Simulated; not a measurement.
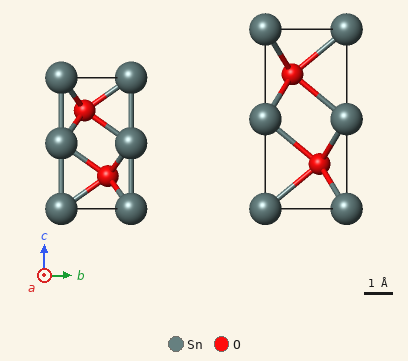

Two geometries of solid SnO (built on the NiAs type), drawn at one scale. One is the start of a relaxation, the other its converged end. The picture is a ball-and-stick view of the cell of the calculation, seen along the a axis.

Theory: DFT, PBEsol, plane waves, PAW. Settings: plane-wave cutoff 420 eV; k-point mesh 9 × 9 × 4; occupations fermi dirac; smearing width 0.03 eV; no spin polarisation; cell and atoms relaxed; force threshold 0.01 eV/Å; at most 120 steps.

> Which geometry has the lower energy?

The right one is the relaxed one. The energy falls by 3913 meV per atom in 15 accepted moves (19 points after the start). All forces vanish by symmetry, so only the cell relaxes. Pressure: 280.71 GPa at the start and 0.00 GPa at the end. At 4 points the geometry stayed and the basis and grid were re-selected for the new cell (energy shift of 281 meV per atom at most each time). The atoms keep their places relative to the cell (all moves are under 0.005 Å). The volume changes by +85.7 %, with a = b 2.892 → 3.369 Å (+16.5 %), c 4.714 → 6.448 Å (+36.8 %). Among the contacts that change: Sn–Sn 2.357 → 3.224 Å, O–Sn 2.044 → 2.526 Å. Near contacts open: Sn–Sn (2.36 → 3.22 Å). Bond angles that change, for instance: Sn–O–Sn 70.4° → 79.3°, O–Sn–O 89.9° → 96.4°, Sn–O–Sn 90.1° → 83.6°. The space group stays P6_3/mmc (No. 194).

Timing: the PBEsol relaxation behind this (4 atoms in its input) took 16 s (wall time) on 2 threads of AMD EPYC 7R13 (Zen 3), with a peak memory of 0.58 GiB. The command was `dft run input.yaml --threads 2 --pin off --max-ram 20275MiB --backend cpu --events-out ev --progress --plain --runs-dir out`. The host was shared, and the program was a development build.
